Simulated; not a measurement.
# MnO: what the fields show

The calculation's input:

```
crystal:
  lattice:
    - [2.969716237, 0.0, 0.0]
    - [0.0, 2.9697234585, 0.0]
    - [0.0, 0.0, 5.194266378]
  atoms:
    - { symbol: Mn, position: [0.0, 0.5, 0.0], spin: 3.26 }
    - { symbol: Mn, position: [0.5, 0.0, 0.5], spin: -3.26 }
    - { symbol: O, position: [0.0, 0.0, 0.2500002604] }
    - { symbol: O, position: [0.0, 0.0, 0.7499997396] }
basis:
  ecutwfc: 420
kpoints:
  mp_grid: { grid: [16, 16, 10] }
hamiltonian:
  xc: pbe
scf:
  occupations: { method: gaussian, width: 0.1 }
output:
  forces: true
  stress: true
  eigenvalues: true
  populations: true
  write_density: true
  write_potential: true
  elf: true
  volumetric_format: npy
magnetization:
  spin_polarized: true
relax:
  adjacent_minimum: "off"
  f_tol: 0.01
  max_steps: 80
  cell: { stress_tol: 0.05 }
```

Launched as:

```sh
dft run input.yaml --threads 1 --pin off --max-ram 2560MiB --backend cpu --events-out ev --progress --plain --runs-dir out
```

Below, planes, directions and counts refer to the cell of the magnetic structure (a = 2.97 Å, b = 2.97 Å, c = 5.18 Å, α = 90.00°, β = 90.00°, γ = 90.00°).

The fields are those of the relaxed geometry.

Space group P4₂/mmc; a structure generated by program, which may or may not match a known phase; spin-polarised.

Level of theory: DFT PBE, scalar-relativistic, plane waves, PAW.

In a PAW calculation such maps are meaningful between the atoms, not at the nuclei.

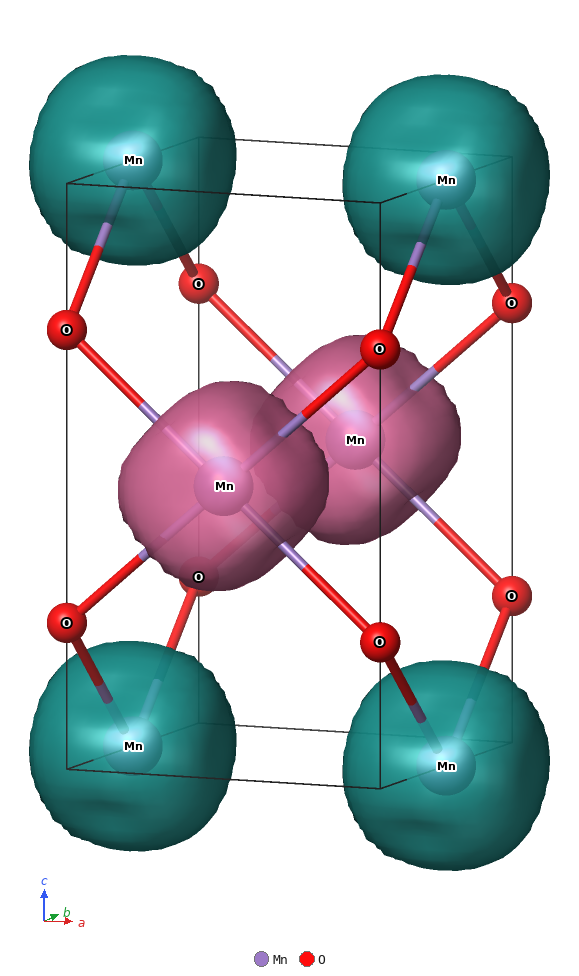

Figure 1. Isosurfaces of the spin density at +0.2 (teal) and −0.2 e/Å³ (pink), seen slightly off an axis. Sticks mark near contacts.

Q: Which atoms carry the moments, and with what signs?

A: The largest spin moments sit on Mn: +2.9 μB and −2.9 μB in one cell of 4 atoms: antiferromagnetic in this solution, which needn't be the ground state, with nearest magnetic neighbours parallel and the sign changing further off. The cell of the calculation (4 atoms) carries 0.0 μB of net spin moment.

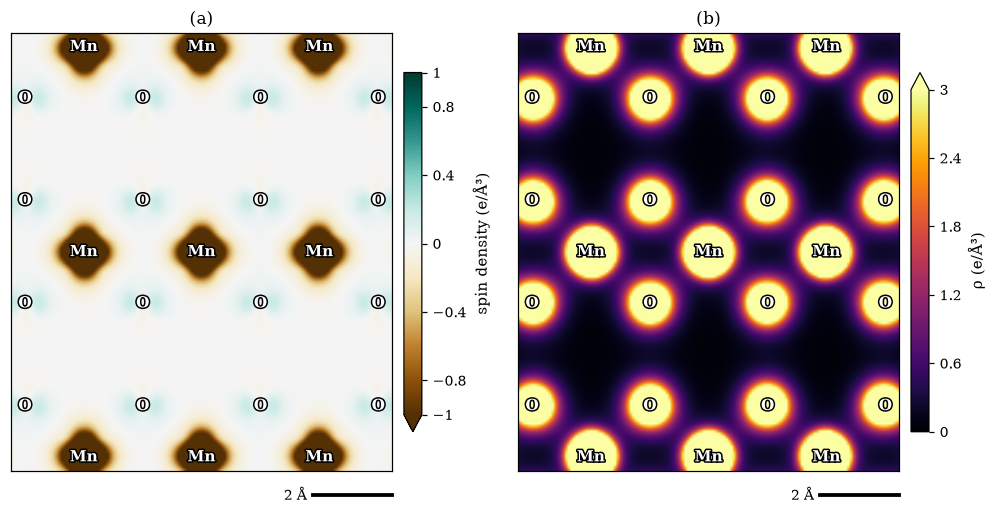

Figure 2. (a) spin density; (b) valence electron density on the (010) plane of the cell of the magnetic structure.

Q: Describe what can be read from this map.

A: The section cuts through Mn and O sites. Mn–O (1.97 Å): the density is about 0.65 e/Å³ at the midpoint. Between the atoms the lowest density in this plane is 0.05 e/Å³.

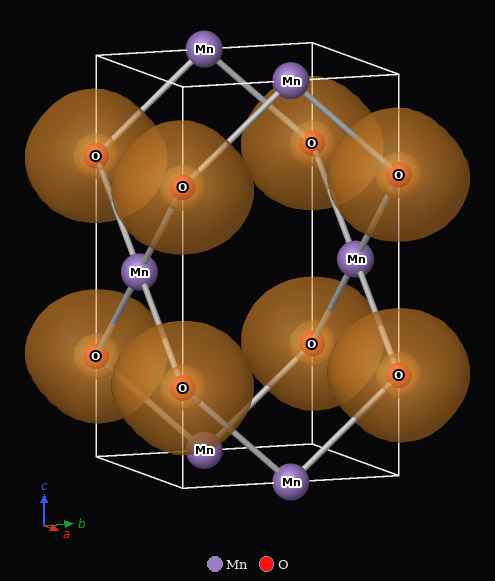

Figure 3. Isosurface of the electron localisation function at 0.6 (orange), seen slightly off an axis. Core shells and regions of very low density are left out. Sticks mark near contacts.

Q: Where are the electrons localised?

A: At this value the surface marks out two regions wrapped around O (the valence shell of each), counted in one cell of 4 atoms. Regions shared between cells count once. Profiles from the grid: Mn–O (1.97 Å): the ELF peaks at about 0.85 in the valence shell of O, 0.6 Å from its nucleus, and is about 0.20 at the midpoint (no shared electron pair shows on this line).

Q: Does the calculation make it a metal, or give it a gap?

A: It has no gap at the Fermi level in this calculation; for some compounds with open d or f shells that is a failure of the functional, or of the magnetic order tried, and not a property.

Run time: the PBE cell relaxation behind this (4 atoms in its input) took 4.4 min on one thread of Arm Neoverse V2, with a peak memory of 1.1 GiB. The host was shared, so the time is rough. The program was a development build.
